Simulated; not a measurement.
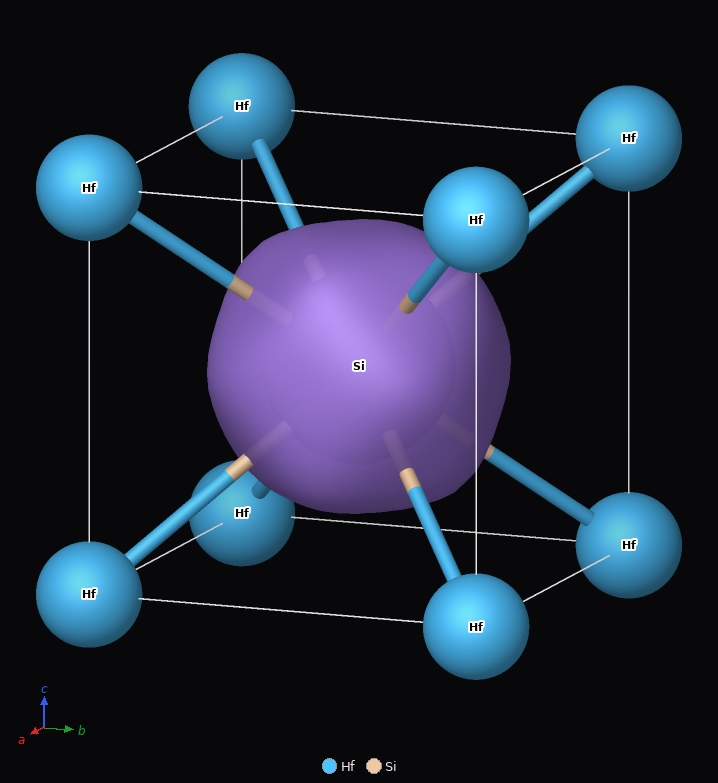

Figure 1: HfSi. Isosurface of the ELF at 0.65 (purple), seen slightly off an axis. Only the valence region is drawn (cores and ρ < 0.01 e/Å³ removed). Sticks mark near contacts.

Space group Pm-3m; started from the caesium chloride_221 prototype, which need not be the ambient phase.

Computed with DFT r2SCAN, scalar-relativistic, plane waves, PAW.

In a PAW calculation such maps are meaningful between the atoms, not at the nuclei.

Input file:

```
crystal:
  lattice:
    - [3.2528127347, 0.0, 0.0]
    - [0.0, 3.2528127347, 0.0]
    - [0.0, 0.0, 3.2528127347]
  atoms:
    - { symbol: Hf, position: [0.0, 0.0, 0.0] }
    - { symbol: Si, position: [0.5, 0.5, 0.5] }
basis:
  ecutwfc: 500
kpoints:
  mp_grid: { grid: [18, 18, 18] }
hamiltonian:
  xc: r2scan
scf:
  occupations: { method: gaussian, width: 0.1 }
output:
  forces: true
  stress: true
  eigenvalues: true
  write_density: true
  write_potential: true
  elf: true
  volumetric_format: npy
relax:
  adjacent_minimum: "off"
  f_tol: 0.01
  max_steps: 80
  cell: { stress_tol: 0.05 }
```

Run with:

```sh
dft run input.yaml --threads 1 --pin off --max-ram 3072MiB --backend cpu --events-out ev --progress --plain --runs-dir out
```

Below, planes, directions and counts refer to the conventional cell (a = 3.27 Å, b = 3.27 Å, c = 3.27 Å, α = 90.00°, β = 90.00°, γ = 90.00°).

The fields are those of the run's last geometry, not of the input's.

**Identify the bonds, lone pairs and shells in this picture.**

At this value the surface marks out one region wrapped around Si (its valence shell), counted in one cell of 2 atoms. Regions shared between cells count once. Profiles from the grid: Hf–Si (2.83 Å): the ELF peaks at about 0.75 in the valence shell of Si, 1.0 Å from its nucleus, and is about 0.30 at the midpoint.

Time and hardware: the r2SCAN cell relaxation behind this (2 atoms in its input) took 41 s (wall time) on one thread of Intel Xeon 6975P-C (Granite Rapids), with a peak memory of 0.57 GiB. The host was shared, so the time is rough. The program was a development build.
